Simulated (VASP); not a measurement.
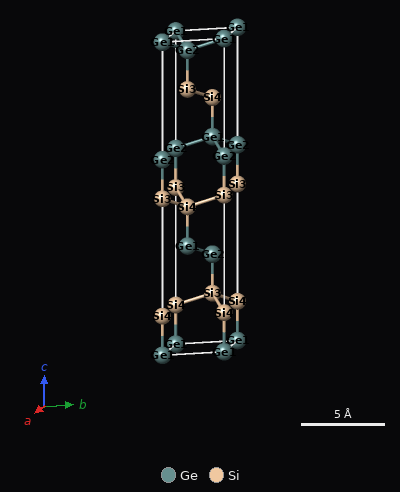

Fig. 1: The structure as given in the input (ball-and-stick view of the cell 3 times as large as that of the calculation, set on its symmetry axes, seen slightly off an axis; atoms are numbered from 1 in the order of the input).

**Two runs on GeSi**

System: GeSi (R-3m, 4 atoms in the cell).
Method of run 1: Kohn-Sham DFT of a periodic cell, PBE, VASP PAW PBE potentials, recommended, no spin polarisation (VASP 6.6.1).

INCAR, run 1:
```
SYSTEM = SiGe
PREC = Accurate
ENCUT = 600
EDIFF = 1E-7
ISMEAR = 0
SIGMA = 0.02
LREAL = .FALSE.
LASPH = .TRUE.
NELM = 100
ALGO = Normal
ISIF = 3
LWAVE = .FALSE.
LCHARG = .FALSE.
GGA = PE
IBRION = 2
NSW = 90
EDIFFG = -0.005
```

KPOINTS, run 1:
```
regular mesh
0
G
  12 12 12
  0 0 0
```

POSCAR, run 1:
```
SiGe
1.0
    0.0000000000      2.7722500000      2.7722500000
    2.7722500000      0.0000000000      2.7722500000
    5.5445000000      5.5445000000      0.0000000000
Ge Si
2 2
Direct
    0.0000000000      0.0000000000      0.0000000000
    0.2500000000      0.2500000000      0.1250000000
    0.0000000000      0.0000000000      0.5000000000
    0.2500000000      0.2500000000      0.6250000000
```

Command:
```bash
cat potpaw_PBE.64/Ge_d/POTCAR potpaw_PBE.64/Si/POTCAR > POTCAR
mpirun -np 1 vasp_std > vasp.out
```

Hardware: 1 thread of Intel Xeon (Sapphire Rapids), 64 GiB of memory available, shared host.

OSZICAR and lines of OUTCAR (run 1):
```
N       E                     dE             d eps       ncg     rms          rms(c)
DAV:   1     0.274225331457E+03    0.27423E+03   -0.19687E+04  9282   0.378E+03
DAV:   2     0.228751353525E+02   -0.25135E+03   -0.24603E+03  8346   0.750E+02
DAV:   3    -0.183745173289E+02   -0.41250E+02   -0.40732E+02  9888   0.178E+02
DAV:   4    -0.199674527162E+02   -0.15929E+01   -0.15910E+01 10038   0.410E+01
DAV:   5    -0.200054474310E+02   -0.37995E-01   -0.37988E-01 10386   0.666E+00    0.569E+00
DAV:   6    -0.198310299904E+02    0.17442E+00   -0.97308E-02 10246   0.227E+00    0.341E+00
DAV:   7    -0.197464283417E+02    0.84602E-01   -0.18914E-01  9680   0.293E+00    0.212E-01
[...]
DAV:   5    -0.197996528220E+02    0.14363E-06   -0.31421E-08  4428   0.217E-03    0.245E-04
DAV:   6    -0.197996528275E+02   -0.54060E-08   -0.49488E-09  4374   0.999E-04
  11 F= -.19799653E+02 E0= -.19799653E+02  d E =-.961335E-05
       N       E                     dE             d eps       ncg     rms          rms(c)
DAV:   1    -0.197996756477E+02   -0.22826E-04   -0.69368E-04 11726   0.273E-01    0.265E-02
DAV:   2    -0.197996627722E+02    0.12876E-04   -0.36943E-05 10256   0.110E-01    0.154E-02
DAV:   3    -0.197996562474E+02    0.65248E-05   -0.15891E-05 10978   0.607E-02    0.282E-03
DAV:   4    -0.197996566064E+02   -0.35898E-06   -0.37199E-06  9378   0.244E-02    0.143E-03
DAV:   5    -0.197996567039E+02   -0.97556E-07   -0.13437E-07  5702   0.552E-03
  12 F= -.19799657E+02 E0= -.19799657E+02  d E =-.387649E-05
[... from OUTCAR:]
  free energy    TOTEN  =       -19.79965670 eV
  energy without entropy =      -19.79965670  energy(sigma->0) =      -19.79965670
 E-fermi :   5.3643     XC(G=0):  -9.5581     alpha+bet :-10.8195
  free  energy   TOTEN  =       -19.7996567039 eV
  energy  without entropy=      -19.7996567039  energy(sigma->0) =      -19.79965670
```

Run 2 used a changed input.

The two runs side by side:

| quantity | run 1 | run 2 |
| --- | --- | --- |
| outcome | converged | converged |
| free energy per atom (eV) | −4.9499 | −5.2505 |
| gap on the mesh (eV) | 0.39 | 0.41 |
| pressure (GPa) | 0.01 | 0.00 |
| volume per atom (Å³) | 21.98 | 21.36 |
| largest force (eV/Å) | 0.003 | 0.003 |
| SCF iterations | 87 | 66 |
| irreducible k-points | 189 | 189 |

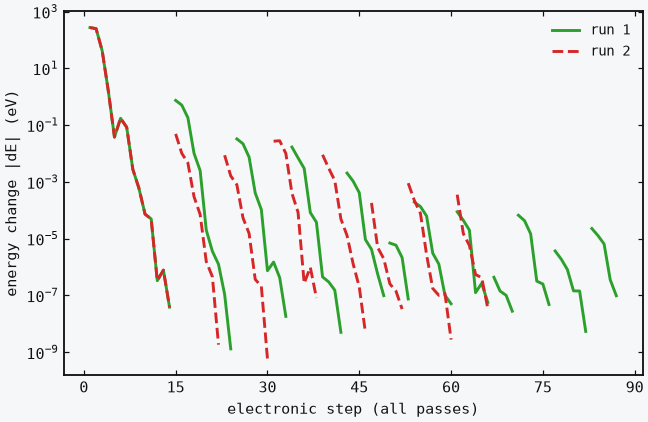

Fig. 2: Convergence of the two runs: energy change |dE| against the electronic step. A break in a curve parts two SCF passes. Run 1 takes 87 steps in all, and run 2 takes 66.

Which change of the input explains these differences?

The change (lines with − go, lines with + come):
```diff
+IVDW = 12
```

The total energies belong to different models, so their difference says nothing on which is more stable or more accurate. The volume per atom goes from 21.98 to 21.36 Å³. The SCF takes 66 iterations over all geometry steps against 87.

OSZICAR and lines of OUTCAR (run 2):
```
N       E                     dE             d eps       ncg     rms          rms(c)
DAV:   1     0.274225331457E+03    0.27423E+03   -0.19687E+04  9282   0.378E+03
DAV:   2     0.228751353525E+02   -0.25135E+03   -0.24603E+03  8346   0.750E+02
DAV:   3    -0.183745173289E+02   -0.41250E+02   -0.40732E+02  9888   0.178E+02
DAV:   4    -0.199674527162E+02   -0.15929E+01   -0.15910E+01 10038   0.410E+01
DAV:   5    -0.200054474310E+02   -0.37995E-01   -0.37988E-01 10386   0.666E+00    0.569E+00
DAV:   6    -0.198310299904E+02    0.17442E+00   -0.97308E-02 10246   0.227E+00    0.341E+00
DAV:   7    -0.197464283417E+02    0.84602E-01   -0.18914E-01  9680   0.293E+00    0.212E-01
[...]
DAV:   8    -0.197822362422E+02   -0.27940E-08   -0.79035E-09  4584   0.955E-04
   7 F= -.21001802E+02 E0= -.21001802E+02  d E =-.314714E-04
       N       E                     dE             d eps       ncg     rms          rms(c)
DAV:   1    -0.197825916215E+02   -0.35538E-03   -0.67870E-04 11640   0.370E-01    0.281E-02
DAV:   2    -0.197825764708E+02    0.15151E-04   -0.42637E-05 10640   0.106E-01    0.145E-02
DAV:   3    -0.197825707081E+02    0.57627E-05   -0.12923E-05 11744   0.542E-02    0.367E-03
DAV:   4    -0.197825701625E+02    0.54561E-06   -0.96294E-07  9738   0.160E-02    0.246E-03
DAV:   5    -0.197825697370E+02    0.42548E-06   -0.13050E-07  4728   0.623E-03    0.617E-04
DAV:   6    -0.197825697018E+02    0.35244E-07   -0.23090E-08  4536   0.216E-03
   8 F= -.21001807E+02 E0= -.21001807E+02  d E =-.363238E-04
[... from OUTCAR:]
  energy without entropy =      -19.78256970  energy(sigma->0) =      -19.78256970
 E-fermi :   5.6567     XC(G=0):  -9.6817     alpha+bet :-11.1323
  external pressure =        0.03 kB  Pullay stress =        0.00 kB
  free  energy   TOTEN  =       -21.0018070122 eV
  energy  without entropy=      -21.0018070122  energy(sigma->0) =      -21.00180701
```

Wall times with 4 atoms in the input: PBE+D3(BJ) cell relaxation, 18 min; PBE cell relaxation, 25 min. They ran on one MPI rank of Intel Xeon Platinum 8488C (Sapphire Rapids). The times give a sense of scale, and aren't a controlled comparison. The machines were shared with other jobs.
